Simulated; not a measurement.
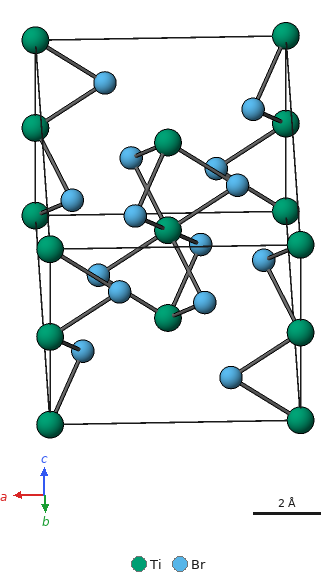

Phonons of solid TiBr$_{3}$ (a generated structure), at the zone centre. Style: ball-and-stick. Shown: the conventional cell (2 times the calculation's cell), from a free direction. Lengths and directions refer to the drawn axes.

These are results of DFT PBE, scalar-relativistic, plane waves, PAW, not measurements. Set-up: plane-wave cutoff 420 eV; k-point mesh 6 × 6 × 6; occupations gaussian; smearing width 0.2 eV; collinear spin.

The frequencies depend somewhat on the k-mesh and the smearing.

**Which optical modes does it have, at what frequencies, and is it stable there?**

The calculation's cell holds 8 atoms, so there are 21 optical modes, in 14 levels. The lowest is so near zero that its sign isn't certain.

```tsv
level	symmetry	frequency (cm⁻¹)	activity
1	B_g	4	Raman-active
2	A_u	55	infrared-active
3	two close modes	81	not assigned
4	B_u	82	infrared-active
5	two close modes	84	not assigned
6	two close modes	103	not assigned
7	two close modes	105	not assigned
8	A_g	146	Raman-active
9	two close modes	158	not assigned
10	A_g	188	Raman-active
11	two close modes	189	not assigned
12	B_u	196	infrared-active
13	B_u	224	infrared-active
14	two close modes	287	not assigned
```

In this calculation the crystal has no gap, so free carriers would screen its infrared response.

The displacement patterns (one member of each degenerate set), 6 of the levels:

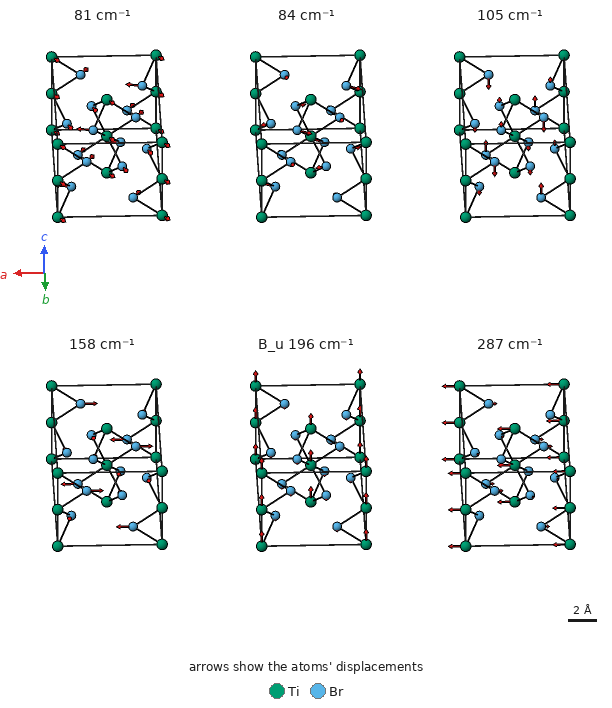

Timing: the PBE phonon run behind this took 7.4 min of wall time on 4 threads of AMD EPYC 9R45 (Zen 5), with a peak memory of 5.7 GiB. Command: `dft run input.yaml --threads 4 --pin off --max-ram 8192MiB --backend cpu --events-out ev --progress --plain --runs-dir out`. The host was shared with other jobs. The program was a development build.
